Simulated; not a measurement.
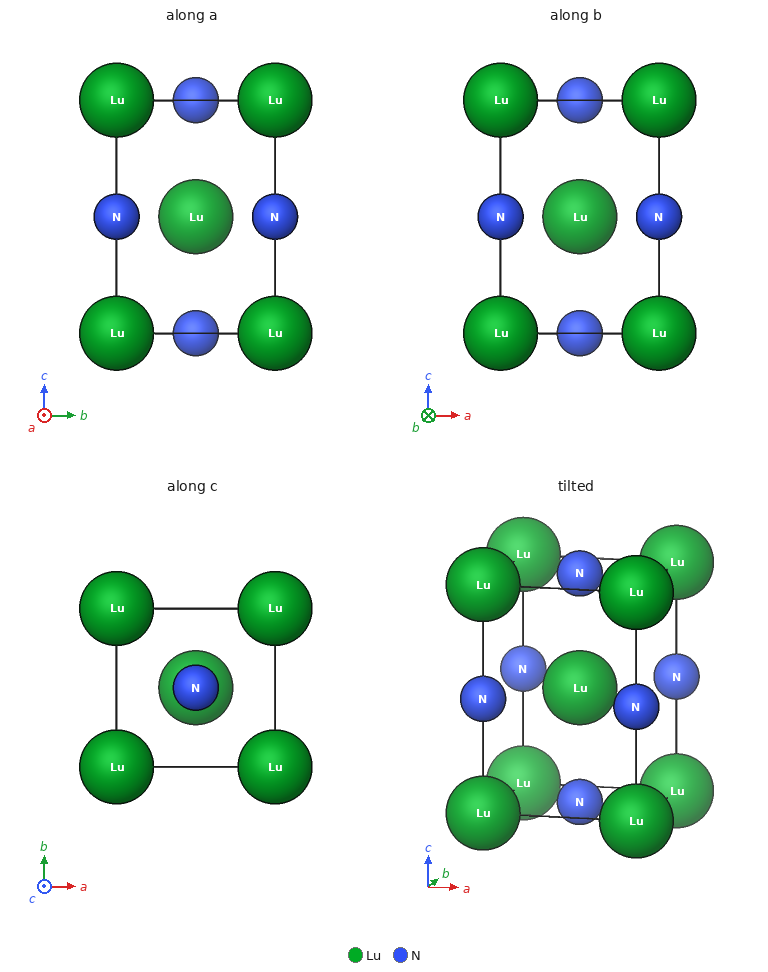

A spheres-only rendering, viewed along the a axis, along the b axis, along the c axis and slightly off an axis. The lines enclose the conventional unit cell; boundary atoms appear with their images.

Lattice parameters: a = 3.2590 Å, b = 3.2590 Å, c = 4.7941 Å, α = 90.000°, β = 90.000°, γ = 90.000°.

Reconstruct the structure as a CIF in P1 with every atom of the cell.

Answer.
```cif
data_structure
_symmetry_space_group_name_H-M 'P 1'
_symmetry_Int_Tables_number 1
_cell_length_a 3.2590
_cell_length_b 3.2590
_cell_length_c 4.7941
_cell_angle_alpha 90.000
_cell_angle_beta 90.000
_cell_angle_gamma 90.000
_cell_volume 50.92
loop_
_atom_site_label
_atom_site_type_symbol
_atom_site_fract_x
_atom_site_fract_y
_atom_site_fract_z
_atom_site_occupancy
Lu1 Lu 0.0000 0.0000 0.0000 1
N1 N 0.5000 0.5000 0.0000 1
Lu2 Lu 0.5000 0.5000 0.5000 1
N2 N 0.0000 0.0000 0.5000 1
```

The cell started as a structure type filled with these elements by a generator (whether the compound takes this form wasn't checked). The cell was then strained or its atoms displaced on purpose. It was run through an electronic-structure code as a DFT input.

At this level of theory the cell isn't at rest (compressed, at 9 GPa), so its distances can differ from those at equilibrium, the more so the softer the solid.

The r2SCAN single point behind this (2 atoms in its input) needed 2.9 s of wall time on 4 threads (processor not recorded). The program was a development build.
